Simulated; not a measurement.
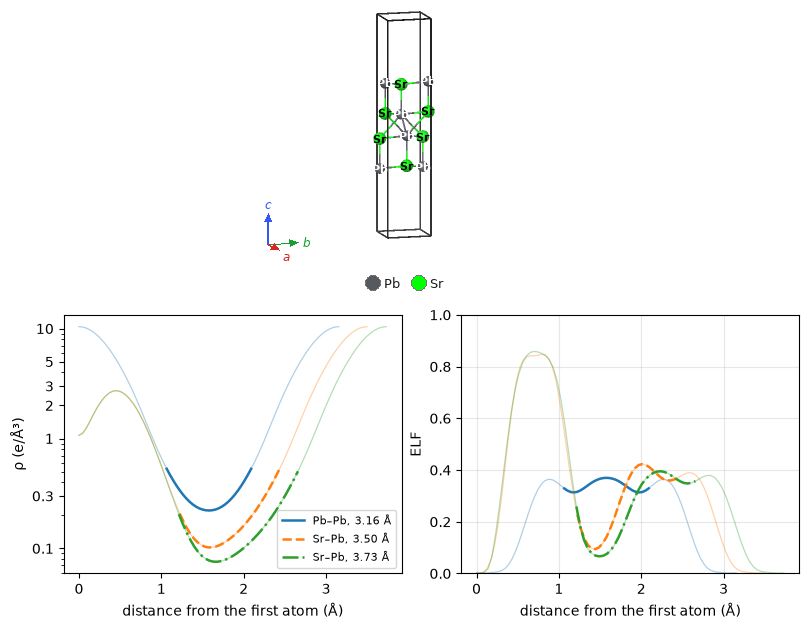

Figure. SrPb (slab). Valence pseudo-density and ELF along straight lines between neighbouring atoms. Thin, pale parts lie inside the atomic spheres. The structure is drawn too.

Built by placing these elements on a known structure type.

Level of theory: DFT PBE, scalar-relativistic, plane waves, PAW.

Core electrons are frozen (PAW), and the valence fields are smoothed inside the atomic spheres.

Input

```
crystal:
  lattice:
    - [4.6985964466, 0.0, 0.0]
    - [0.0, 5.127075799, 0.0]
    - [0.0, 0.0, 25.3107916402]
  atoms:
    - { symbol: Pb, position: [0.25, 0.0, 0.2963162949] }
    - { symbol: Sr, position: [0.75, 0.5, 0.3201992704] }
    - { symbol: Sr, position: [0.25, 0.0, 0.4345072513] }
    - { symbol: Pb, position: [0.75, 0.5, 0.4583902267] }
    - { symbol: Pb, position: [0.25, 0.5, 0.5416097733] }
    - { symbol: Sr, position: [0.75, 0.0, 0.5654927487] }
    - { symbol: Sr, position: [0.25, 0.5, 0.6798007296] }
    - { symbol: Pb, position: [0.75, 0.0, 0.7036837051] }
basis:
  ecutwfc: 420
kpoints:
  mp_grid: { grid: [8, 7, 1] }
hamiltonian:
  xc: pbe
scf:
  occupations: { method: gaussian, width: 0.1 }
output:
  forces: true
  eigenvalues: true
  write_density: true
  write_potential: true
  elf: true
  volumetric_format: npy
efield:
  axis: 3
  dipole_correction: true
  ramp_width: 0.04
```

Launched as:

```sh
dft run input.yaml --threads 2 --pin off --max-ram 5632MiB --backend cpu --events-out ev --progress --plain --runs-dir out
```

Question: What can be read from the curves?

Answer: Pb–Pb (3.16 Å): ρ is about 0.22 e/Å³ halfway; the ELF is about 0.35 at the midpoint.
Sr–Pb (3.50 Å): ρ is about 0.11 e/Å³ halfway; the ELF is about 0.30 at the midpoint and 0.10 at its lowest between the atoms (no localised pair shows between them).
Sr–Pb (3.73 Å): ρ at the midpoint is about 0.09 e/Å³, with its minimum of 0.08 e/Å³ about 1.7 Å from Sr; the ELF is about 0.25 at the midpoint and 0.05 at its lowest between the atoms (no shared electron pair shows on this line).

Timing: the PBE single point behind this (8 atoms in its input) took 50 s of wall time on 2 threads of Arm Neoverse V2, with a peak memory of 1 GiB. The host was shared with other jobs. The program was a development build.
